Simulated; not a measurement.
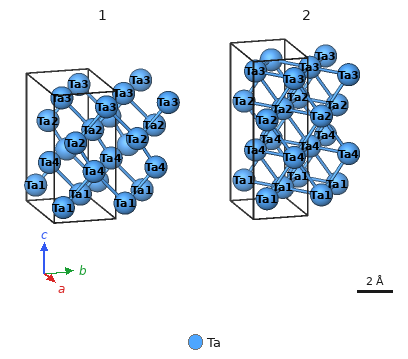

Two geometries of a crystal of Ta (built on the iodine_64 type) (coarse preliminary run), drawn at one scale. One is the start of a relaxation, the other its converged end. The picture is a ball-and-stick view of the conventional cell (2 times the calculation's cell), repeated 1 × 2 × 1 with one cell outlined, seen slightly off an axis. Lengths and directions refer to the drawn axes.

These are results of DFT PBEsol, scalar-relativistic, plane waves, PAW, not measurements. Settings: plane-wave cutoff 420 eV; k-point mesh 6 × 6 × 2; occupations gaussian; smearing width 0.1 eV; no spin polarisation; cell and atoms relaxed; force threshold 0.04 eV/Å; at most 70 steps.

Question: Which of the two is the end point?

Answer: Structure 2 is the relaxed one. Case: iodine type (Cmce, No. 64). The largest moves relative to the cell, 0.33 Å, are those of Ta1, Ta2, Ta3 and Ta4. Ta3 goes roughly along −b. The drawn cell changes as follows: a 5.585 → 4.664 Å (−16.5 %), b 3.691 → 3.251 Å (−11.9 %), c 7.528 → 9.315 Å (+23.7 %); the volume changes by −9.0 %. Some distances before and after: Ta1–Ta3 2.081 → 2.839 Å, Ta1–Ta1 3.347 → 2.842 Å, Ta1–Ta1 (another image) 3.691 → 3.251 Å, Ta1–Ta3 (another image) 3.127 → 2.840 Å. Among the angles between lasting bonds that change: Ta4–Ta1–Ta4 85.3° → 69.8°, Ta3–Ta1–Ta4 169.5° → 180.0°, Ta3–Ta1–Ta4 105.2° → 110.2°. The space group (tolerance 0.01 Å) goes from Cmce (No. 64) to I4/mmm (No. 139). After 9 accepted moves (11 points after the start) the energy has fallen by 6.260 eV per cell of the calculation. Largest force component: 7.3 eV/Å at the start, 0.0037 eV/Å at the end. Pressure: 13.58 GPa at the start and −0.06 GPa at the end. At 2 points the geometry stayed and the basis and grid were re-selected for the new cell (energy shift of 11.3 meV per cell of the calculation at most each time).

Limits of the set-up: the k-point mesh may be coarse for a cell with partly filled bands.

Cost: the PBEsol cell relaxation behind this (4 atoms in its input) needed 20 s of wall time on one thread (processor not recorded). The program was a development build.
